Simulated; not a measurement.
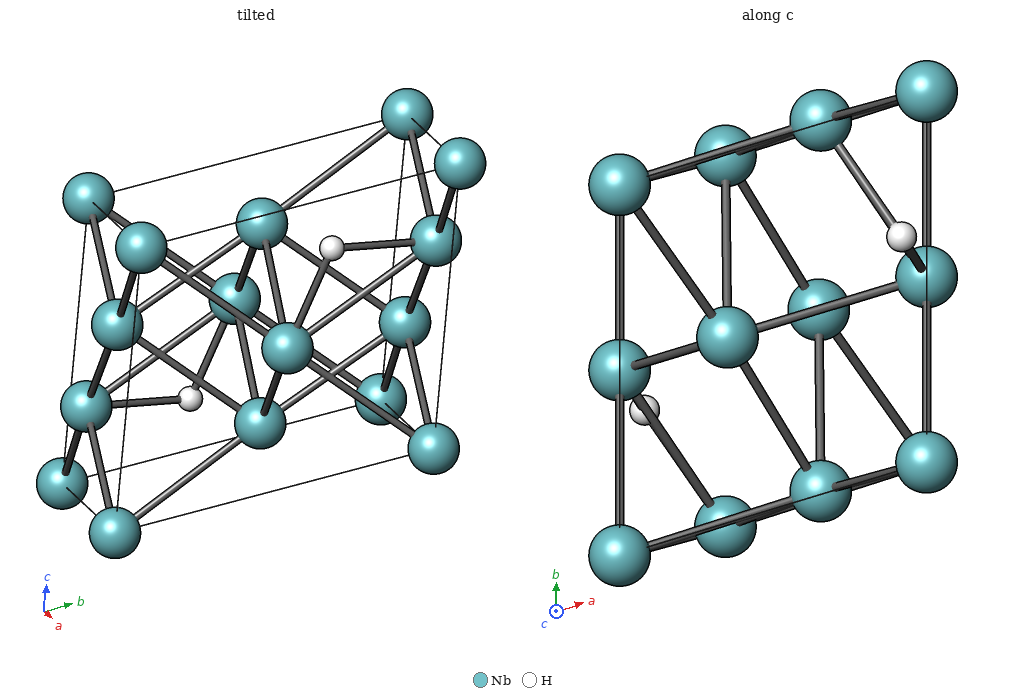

The crystal in a ball-and-stick representation, seen slightly off an axis and along the c axis. The conventional unit cell is outlined; an atom on or near a face, edge or corner is repeated at each equivalent position. Cell: a = 4.77 Å, b = 5.57 Å, c = 5.58 Å, α = 63.52°, β = 64.70°, γ = 64.79°.

The starting point was a structure type filled with these elements by a generator (whether the compound takes this form wasn't checked). Earlier steps of the study may have refined or changed the cell and positions. The program was used for an electronic-structure calculation on it.

**Characterise what is shown.**

The solid is Nb$_{3}$H. The atoms follow space group P-1 (No. 2); the Bravais lattice is primitive triclinic. Content of the cell: 6 Nb, 2 H (Z = 2). By contacts within bonding range, the coordination numbers are Nb 8 to 10 (mean 9.3) and H 4. Some metal-metal contacts may not be counted.

Electronic-structure method: DFT PBE, scalar-relativistic, plane waves, PAW. Parameters: a cutoff energy of 420 eV, k-points about 0.16 Å⁻¹ apart, Gaussian smearing of 0.1 eV, no spin polarisation.

**What is the electronic character?**

No gap: in this calculation bands cross the Fermi level.

**List the Bader charges.**

Nb +0.11 to +0.28 e; H -0.65 e.

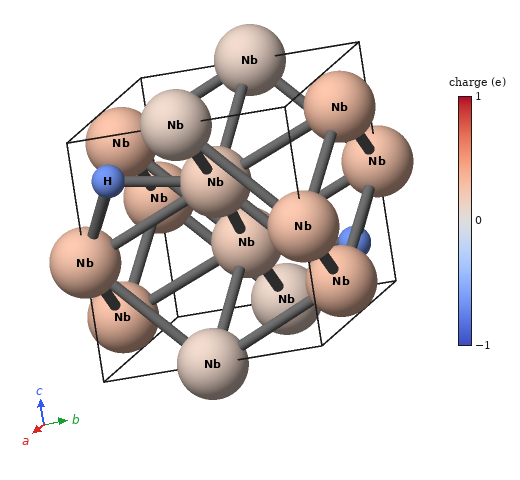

The atoms coloured by those charges. The run's cell of 8 atoms is drawn in a reduced setting, so axes and origin can differ from the first picture.

**Does the calculation find this structure at rest?**

Yes. The largest force is 0.01 eV/Å. The pressure is 0.0 GPa, close to zero.

Timing: the PBE single point behind this (8 atoms in its input) took 6.5 min on one thread of Intel Xeon Platinum 8488C (Sapphire Rapids), with a peak memory of 2.5 GiB. The command was `dft run input.yaml --threads 1 --pin off --max-ram 2560MiB --backend cpu --events-out ev --progress --plain --runs-dir out`. The host was shared with other jobs. The program was a development build.
